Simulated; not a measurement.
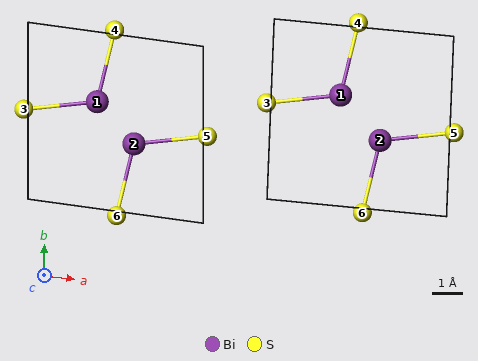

Two geometries of crystalline BiS$_{2}$ (built on the random type), drawn at one scale. One is the start of a relaxation, the other its converged end. The picture is a ball-and-stick view of the cell of the calculation, seen along the c axis.

Computed with DFT PBE, scalar-relativistic, plane waves, PAW. Set-up: plane-wave cutoff 420 eV; k-point mesh 6 × 6 × 8; occupations gaussian; smearing width 0.1 eV; no spin polarisation; cell and atoms relaxed; force threshold 0.01 eV/Å; at most 80 steps.

> Which of the two is the end point?

The right one is the relaxed one. Case: random cell with space group Cmcm (No. 63). The largest moves relative to the cell, 0.17 Å, are those of S3, S4, S5 and S6. S3 goes along +b. Largest moves by element: S 0.17 Å, Bi 0.09 Å. The drawn cell changes as follows: a = b 6.085 → 6.206 Å (+2.0 %), c 5.163 → 4.976 Å (−3.6 %), γ 97.8° → 93.3°; the volume changes by +1.1 %. Some distances before and after: Bi1–S3 2.540 → 2.563 Å. The space group stays Cmcm (No. 63). After 7 accepted moves (9 points after the start) the energy has fallen by 0.208 eV per cell of the calculation. The largest force component goes from 0.23 to 0.0089 eV/Å. Pressure: 0.22 GPa at the start and −0.02 GPa at the end. The line search rejected the trial step at point 2 of the run, counted from 0. The SCF was repeated once at an unchanged geometry on a basis and grid sized afresh for the cell, which shifted the energy by 0.4 meV per cell of the calculation at most.

Limits of the set-up: without a dispersion correction the spacing of layers or molecules that only dispersion holds together is unreliable.

The PBE cell relaxation behind this (6 atoms in its input) needed 4.3 min of wall time on one thread of Arm Neoverse V2, with a peak memory of 0.61 GiB. Command: `dft run input.yaml --threads 1 --pin off --max-ram 2560MiB --backend cpu --events-out ev --progress --plain --runs-dir out`. The host was shared with other jobs. The program was a development build.
